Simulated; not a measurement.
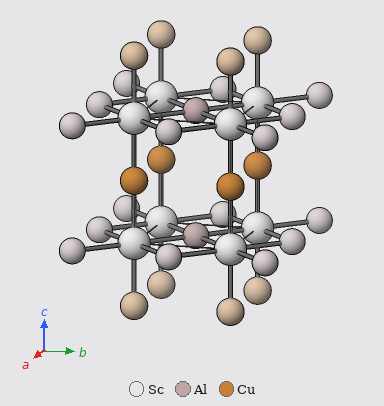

A ball-and-stick rendering, viewed slightly off an axis. The conventional unit cell is outlined; an atom on or near a face, edge or corner is repeated at each equivalent position. The first bonded neighbours in the surrounding cells are also shown, in fainter colours. Cell: a = 3.97 Å, b = 3.97 Å, c = 5.09 Å, α = 90.00°, β = 90.00°, γ = 90.00°.

The cell started as a random cell made by a generator, so it need not be a real form of the compound. Earlier steps of the study may have refined or changed the cell and positions. A calculation with the program used it as input.

### Summary of the structure:

It has the composition ScAlCu. It is primitive tetragonal, space group P4/mmm (No. 123). The cell comprises 1 formula unit: 1 Sc, 1 Al, 1 Cu. The neighbours of Sc are four Al and two Cu in a distorted octahedral arrangement (about 2.8 Å to Al, 2.5 Å to Cu). Each Al atom is coordinated by four Sc in a square planar arrangement at about 2.8 Å. Each Cu has two Sc in a linear arrangement at about 2.5 Å. The bonds build a three-dimensional framework.

Level of theory and settings: unnamed code, DFT PBE, scalar-relativistic, plane waves, PAW, a kinetic-energy cutoff of 420 eV, Brillouin-zone sampling on a 12×12×10 mesh, Gaussian smearing of 0.1 eV, no spin polarisation.

### Metal or not?

No gap: in this calculation bands cross the Fermi level.

### Predict the Bader charges.

Sc +1.16 e; Al -0.67 e; Cu -0.49 e.

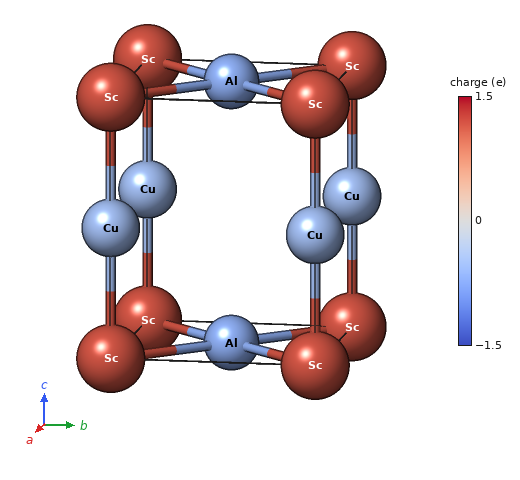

The atoms coloured by those charges. The run's cell of 3 atoms is drawn.

### Is this the optimised geometry for these settings?

Yes. All forces vanish to within 0.01 eV/Å. The pressure is 0.0 GPa, close to zero.

Timing: the PBE single point behind this (3 atoms in its input) took 76 s (wall time) on one thread of Arm Neoverse V1, with a peak memory of 0.59 GiB. Command: `dft run input.yaml --threads 1 --pin off --max-ram 2560MiB --backend cpu --events-out ev --progress --plain --runs-dir out`. The host was shared, and the program was a development build.
